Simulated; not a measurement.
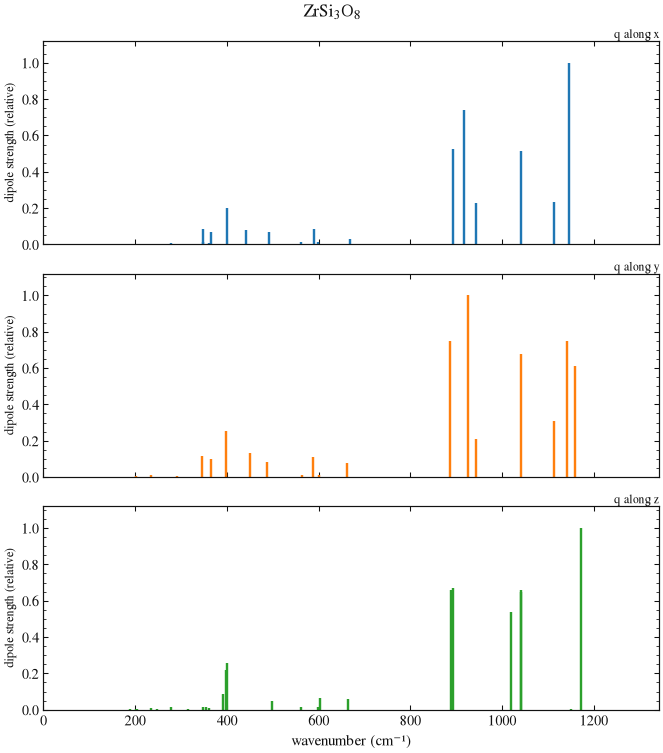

Plotted: polar optical modes, transverse and longitudinal, for each direction of approach to the zone centre for ZrSi₃O₈, space group C2 (No. 5) (cell built by us, not taken from a database). Each panel is scaled to its strongest line.

Structure:
```yaml
crystal:
  lattice:
    - [3.76329, -3.83106, -0.00046]
    - [3.76329, 3.83106, -0.00046]
    - [-0.00420, 0.00000, 7.61347]
  atoms:
    - { symbol: Zr, position: [0.47984, 0.52016, 0.00000] }
    - { symbol: Si, position: [0.97515, 0.47605, 0.73037] }
    - { symbol: Si, position: [0.52395, 0.02485, 0.26963] }
    - { symbol: Si, position: [0.02310, 0.97690, 0.50000] }
    - { symbol: O, position: [0.04203, 0.23984, 0.60580] }
    - { symbol: O, position: [0.53173, 0.85780, 0.09014] }
    - { symbol: O, position: [0.14220, 0.46827, 0.90986] }
    - { symbol: O, position: [0.76016, 0.95797, 0.39420] }
    - { symbol: O, position: [0.03777, 0.73932, 0.63167] }
    - { symbol: O, position: [0.53792, 0.31487, 0.20869] }
    - { symbol: O, position: [0.68513, 0.46208, 0.79131] }
    - { symbol: O, position: [0.26068, 0.96223, 0.36833] }
```

Method: optical phonons of an insulator on the approach to the zone centre along x, y and z with the field of polar modes, imaginary frequencies are negative; plane waves with PAW datasets. Level: PBE, no spin polarisation.

- wave cutoff: 420 eV
- k mesh: 4×4×4
- occupations: fixed
- pressure: 0 GPa

Where do the polar lines stronger than 2 % of the strongest lie for each direction?

Answer. Along x the polar lines lie at 347.4, 366.4, 400.4, 441.9, 492.4, 589.4, 669.0, 892.6, 918.1, 943.6, 1041.9, 1112.8, 1145.4 cm⁻¹; along y the polar lines lie at 346.2, 366.2, 397.9, 450.5, 487.9, 589.0, 662.3, 886.1, 925.5, 942.6, 1041.5, 1113.0, 1140.9, 1158.1 cm⁻¹; along z the polar lines lie at 392.2, 398.6, 400.4, 498.6, 603.5, 664.7, 889.7, 892.6, 1018.9, 1041.5, 1041.9, 1172.5 cm⁻¹.

The computed values:

| at | frequency (cm⁻¹) | dipole strength ((D/Å)²/amu) |
| --- | --- | --- |
| x | 37.1 | 0 |
| x | 46.3 | 0 |
| x | 81.6 | 0.018 |
| x | 87.9 | 0.018 |
| x | 190.1 | 0.147 |
| x | 203.2 | 0.123 |
| x | 204.4 | 0.172 |
| x | 238.1 | 0.151 |
| x | 248.9 | 0.297 |
| x | 279.1 | 0.663 |
| x | 292.4 | 0.354 |
| x | 314.9 | 0.34 |
| x | 347.2 | 0.867 |
| x | 347.4 | 5.76 |
| x | 361.4 | 0.404 |
| x | 366.4 | 4.78 |
| x | 400.4 | 13.9 |
| x | 441.9 | 5.54 |
| x | 492.4 | 4.58 |
| x | 562.3 | 0.851 |
| x | 589.4 | 5.82 |
| x | 598.8 | 0.83 |
| x | 669.0 | 2.14 |
| x | 736.9 | 0.042 |
| x | 737.2 | 0.121 |
| x | 892.6 | 36.3 |
| x | 918.1 | 51.3 |
| x | 943.6 | 15.8 |
| x | 1022.7 | 0.035 |
| x | 1041.9 | 35.6 |
| x | 1112.8 | 16.2 |
| x | 1145.4 | 69.5 |
| x | 1151.0 | 0.297 |
| y | 37.1 | 0 |
| y | 46.3 | 0 |
| y | 81.5 | 0.021 |
| y | 87.7 | 0.026 |
| y | 190.8 | 0.031 |
| y | 202.6 | 0.214 |
| y | 205.3 | 0.044 |
| y | 235.6 | 0.554 |
| y | 250.1 | 0.06 |
| y | 281.4 | 0.137 |
| y | 292.4 | 0.353 |
| y | 315.8 | 0.059 |
| y | 346.2 | 5.99 |
| y | 349.0 | 0.098 |
| y | 362.2 | 0.046 |
| y | 366.2 | 5.05 |
| y | 397.9 | 13.3 |
| y | 450.5 | 7.03 |
| y | 487.9 | 4.29 |
| y | 565.0 | 0.602 |
| y | 589.0 | 5.66 |
| y | 601.3 | 0.628 |
| y | 662.3 | 4 |
| y | 737.0 | 0.015 |
| y | 737.2 | 0.12 |
| y | 886.1 | 39.1 |
| y | 925.5 | 52.2 |
(the first 60 of 99 rows)

The PBE phonon run behind this needed 2.6 min on 4 threads of Intel Xeon 6975P-C (Granite Rapids), with a peak memory of 2 GiB. Command: `dft run input.yaml --threads 4 --pin off --max-ram 8192MiB --backend cpu --events-out ev --progress --plain --runs-dir out`. The host was shared, and the program was a development build.
